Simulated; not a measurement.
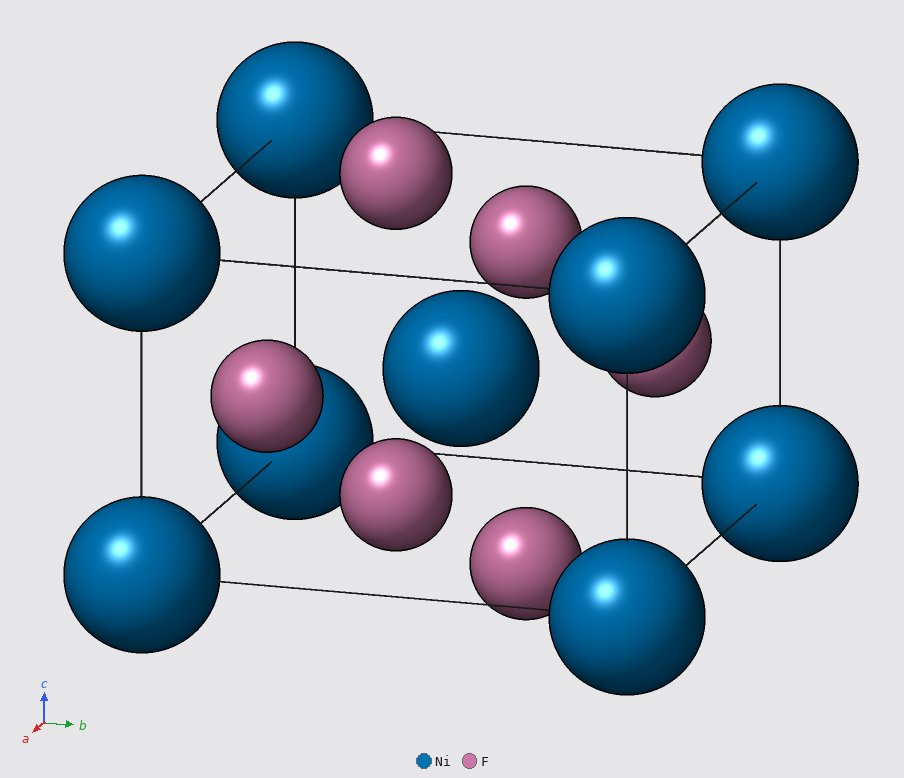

A spheres-only rendering, viewed slightly off an axis. The outline marks the simulation cell.

```yaml
crystal:
  lattice:
    - [4.66951, 0.00000, 0.00000]
    - [0.00000, 4.66951, 0.00000]
    - [0.00000, 0.00000, 3.06951]
  atoms:
    - { symbol: Ni, position: [0.00000, 0.00000, 0.00000] }
    - { symbol: Ni, position: [0.50000, 0.50000, 0.50000] }
    - { symbol: F, position: [0.30400, 0.30400, 0.00000] }
    - { symbol: F, position: [0.69600, 0.69600, 0.00000] }
    - { symbol: F, position: [0.80400, 0.19600, 0.50000] }
    - { symbol: F, position: [0.19600, 0.80400, 0.50000] }
```

Level of theory and settings: unnamed code, DFT, PAW plane waves, r2SCAN, an energy cutoff of 500 eV, a 5×5×8 k-point grid, Gaussian smearing of 0.016 eV, collinear spins. The state is antiferromagnetic.

### What charge does Bader's analysis assign to each element?

Ni +1.48 e; F -0.74 e. The transfer is large, as in an ionic solid.

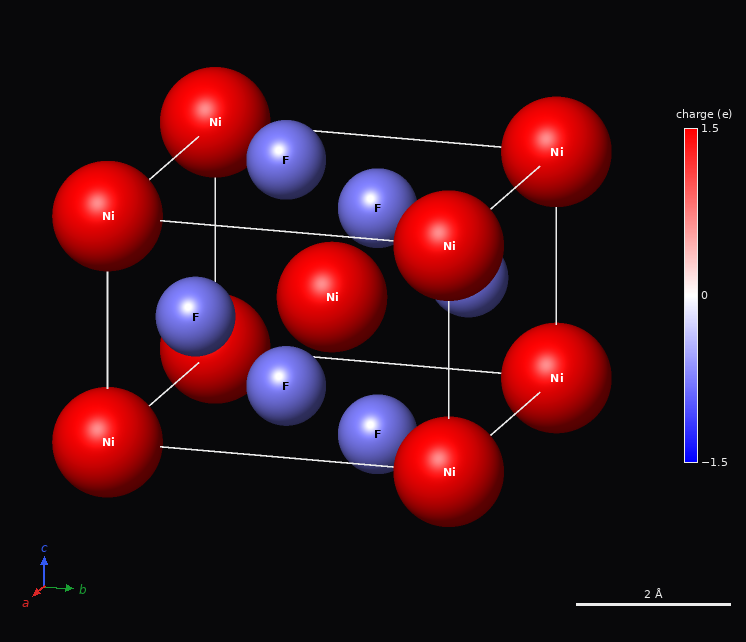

The atoms coloured by those charges.

The picture shows a generated cell, made by putting these elements into a known structure type (the compound may or may not exist in this form); the geometry isn't optimised. It was run through an electronic-structure code as a DFT input.

Cost: the run behind this (6 atoms in its input) took 46 s of wall time on one thread (processor not recorded). The program was a development build.
